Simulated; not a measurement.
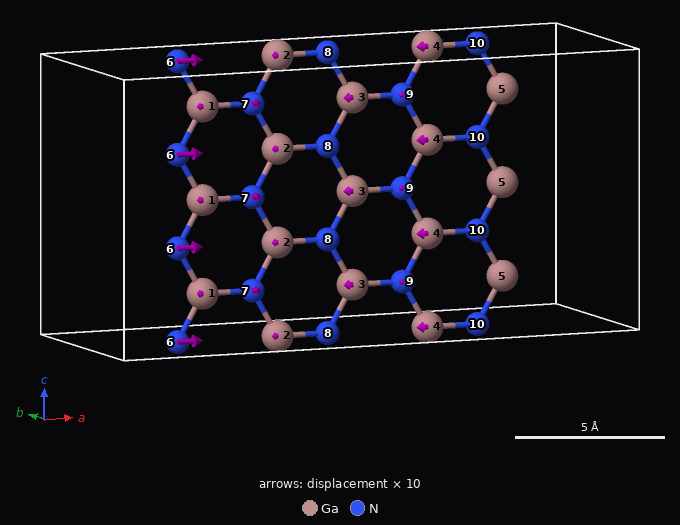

A relaxation of a wire of composition GaN. The starting structure is drawn; purple arrows show the displacements (the part carried along by the change of the cell is left out), 10 times their true length.

Style: ball-and-stick. Shown: the 3 repeat of the cell, with the vacuum cut short, slightly off an axis.

Case: zigzag ribbon, 5 formula units a period.

These are results of DFT PBEsol, scalar-relativistic, plane waves, PAW, not measurements. (plane-wave cutoff 420 eV; k-point mesh 1 × 1 × 17; occupations gaussian; smearing width 0.05 eV; no spin polarisation; cell relaxed at fixed a, b, alpha, beta, gamma; force threshold 0.02 eV/Å; at most 45 steps)

What did the optimiser do to the structure, and how much energy did it gain?

Over 4 accepted moves (5 points after the start) the energy falls by 88.4 meV per cell of the calculation. The largest force component goes from 1.3 to 0.0048 eV/Å. At 1 point the geometry stayed and the basis and grid were re-selected for the new cell (energy shift of 2.6 meV per cell of the calculation at most each time). The largest move relative to the layer's centre is that of N6, 0.095 Å. By element the largest moves are N 0.095 Å, Ga 0.042 Å. Along the periodic axis the drawn cell goes c 9.548 → 9.624 Å (+0.8 %). Among the contacts that change: Ga1–N7 1.837 → 1.891 Å, Ga1–N6 1.837 → 1.793 Å, Ga4–N10 1.837 → 1.881 Å, Ga2–N8 1.837 → 1.860 Å. Among the angles between lasting bonds that change: Ga1–N6–Ga1 120.0° → 126.9°, N6–Ga1–N6 120.0° → 126.9°, N6–Ga1–N7 120.0° → 116.6°. Cost: 87 s on 4 threads of Arm Neoverse V1, with other jobs on the host, peak memory 1.2 GiB.

Limits of the set-up: the k-point mesh may be coarse for a cell with partly filled bands.
